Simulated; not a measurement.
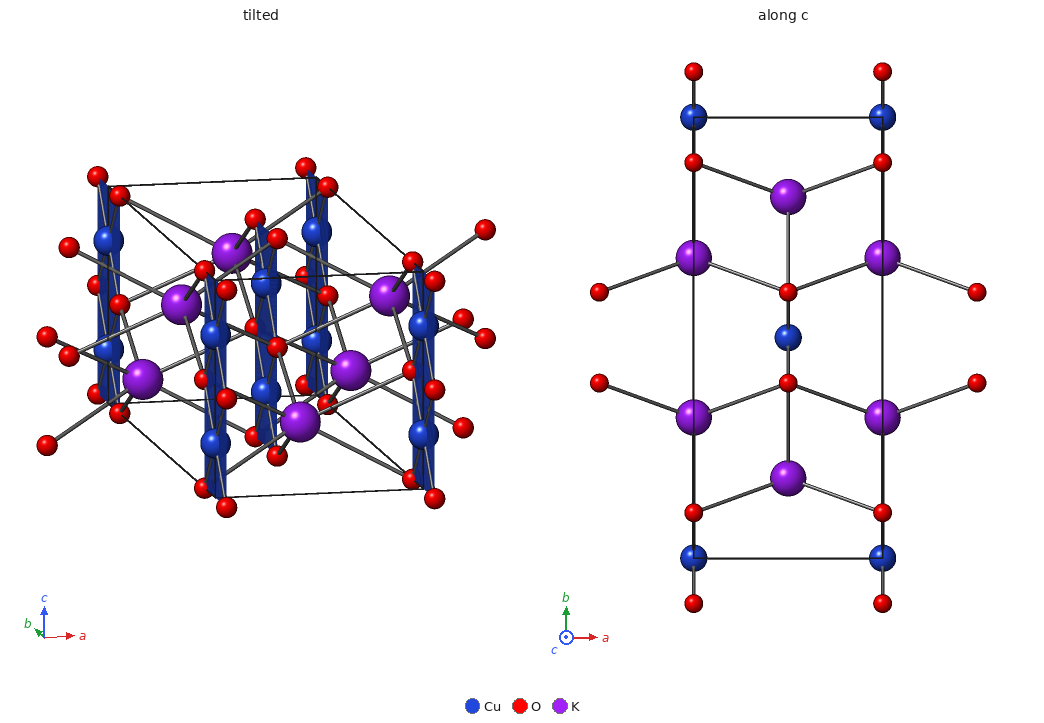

This polyhedral model is shown slightly off an axis and along the c axis. The edges of the conventional unit cell are marked. Some neighbours outside the box are added. Cell: a = 5.05 Å, b = 11.80 Å, c = 5.26 Å, α = 90.00°, β = 90.00°, γ = 90.00°.

The geometry is that of a generated cell, made by putting these elements into a known structure type (the compound may or may not exist in this form), without relaxation. It was the input of a calculation with the program.

Question: In words:

Answer: The structure is one of KCuO2. The structure has Cmcm (No. 63) symmetry and a base-centred orthorhombic lattice. Content of the cell: 4 K, 4 Cu, 8 O (Z = 4). The polyhedra are CuO4 squares; they share edges. Each Cu is bonded to four O in a square planar arrangement at about 1.8 Å. O sits among three K and two Cu in a distorted trigonal bipyramidal arrangement (about 2.9 to 3.0 Å to K, 1.8 Å to Cu). Around each K lie six O at about 2.9 to 3.0 Å. Not all metal-metal contacts are counted. With all bonds counted the structure is a three-dimensional framework. Leaving out the bonds to K, what remains is CuO2 chains along [001].

Setup: DFT, PAW plane waves, PBE; a basis cut at 420 eV, k-points about 0.24 Å⁻¹ apart, cold smearing of 0.086 eV, no spin polarisation.

Question: Metal or not?

Answer: A semiconductor at this level, with a gap of 1.08 eV on the k-mesh.

Question: List the Bader charges.

Answer: K +0.86 e; Cu +1.14 e; O -1.00 e.

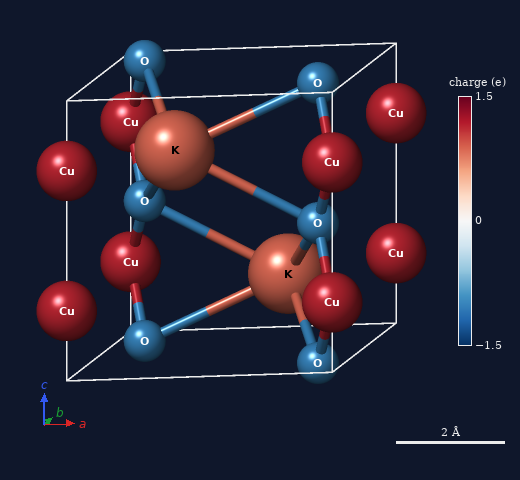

The atoms coloured by those charges. The run's cell of 8 atoms is drawn, so axes and origin can differ from the first picture.

Question: Is the structure relaxed at this level of theory?

Answer: No. The largest force is 1.19 eV/Å, on O. The pressure is 3.4 GPa. The stress isn't hydrostatic: its largest component is 9.1 GPa in size.

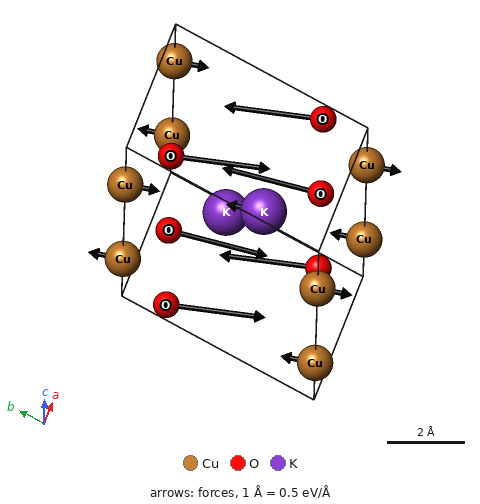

The forces as arrows. The run's cell of 8 atoms is drawn, so axes and origin can differ from the first picture.

Timing: the run behind this (8 atoms in its input) took 92 s (wall time) on one thread (processor not recorded). The program was a development build.
